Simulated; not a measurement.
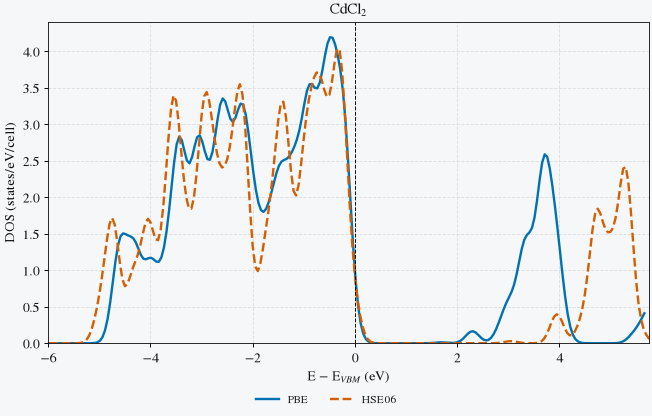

Total densities of states of CdCl₂, space group R-3m, 3 atoms in the cell, fluorite type, shear (111) strain −3.4%, by two methods on the same cell. The curves are built from the levels of the k mesh with Gaussians 0.3 eV wide, which also blur the band edges. Each is counted from its own valence-band top.

How do the methods compare?

Answer. PBE gives a gap of 1.68 eV and HSE06 gives a gap of 3.05 eV.

Settings. PBE: DFT, PBE, plane waves, PAW, no spin polarisation, 8×8×8 k mesh, 420 eV cutoff, Fermi-Dirac smearing of 0.02 eV. HSE06: DFT, HSE06, plane waves, PAW, no spin polarisation, 6×6×6 k mesh, 420 eV cutoff.

Wall times with 3 atoms in the input: PBE single point, 1.4 s; HSE06 single point, 32 s. They ran on 4 threads (processor not recorded). The times give a sense of scale, and aren't a controlled comparison. The program was a development build.
